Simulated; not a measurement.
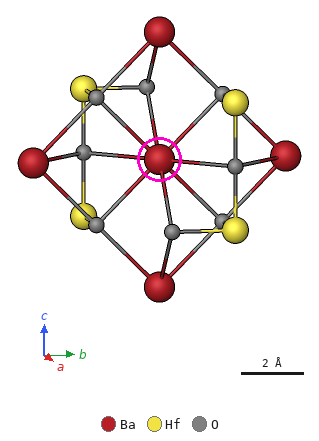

Perfect BaHfO₃. A ball-and-stick model of the atoms within 4.6 Å of one point, in a slice 4.2 Å thick across the line of sight, seen slightly off an axis.

These are results of DFT, PBEsol, PAW, plane waves, not measurements. Set-up: plane-wave cutoff 420 eV; k-point mesh 1 × 1 × 1; mesh shifted by (0.25, 0.25, 0.25); collinear spin. Fermi-Dirac smearing of 0.01 eV. A uniform background neutralises the charged cell. The axes drawn are those of the host's conventional cell.

A barium atom is replaced by tungsten at the ringed place, in charge state +1. The supercell has 40 sites, and the atoms are relaxed at the host's cell.

Q: Predict the relaxed surroundings of the defect.

A: In the host the Ba atom has 12 O at 2.94 Å; the W atom ends with 5 O at 2.00 to 2.14 Å. Of the host's atoms, an oxygen atom moves furthest from its site, by 0.47 Å. The W atom itself moves about 1.14 Å from where it was put, the exact value depending on how a shift of the host is counted. The cell's net moment is 3.00 μB.

The relaxed defect, seen from the same direction:

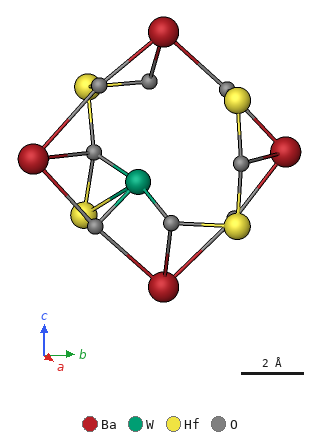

Limits of the set-up: the periodic images lie only 8.3 Å apart, so the values are limited by the cell's size; the cell is charged, on a uniform background, and energies carry no finite-size correction.

A run of the PBEsol relaxation behind this (40 atoms in its input) took 22 s on one NVIDIA GB200 GPU, with 8 threads of Arm Neoverse V2. Launch command: `dft run in.yaml --threads 8 --pin off --max-ram 118750MiB --runs-dir r --events-out ev --progress --plain --backend cuda --devices 0, --max-vram 170GiB`. The machine was shared, and the program was a development build.
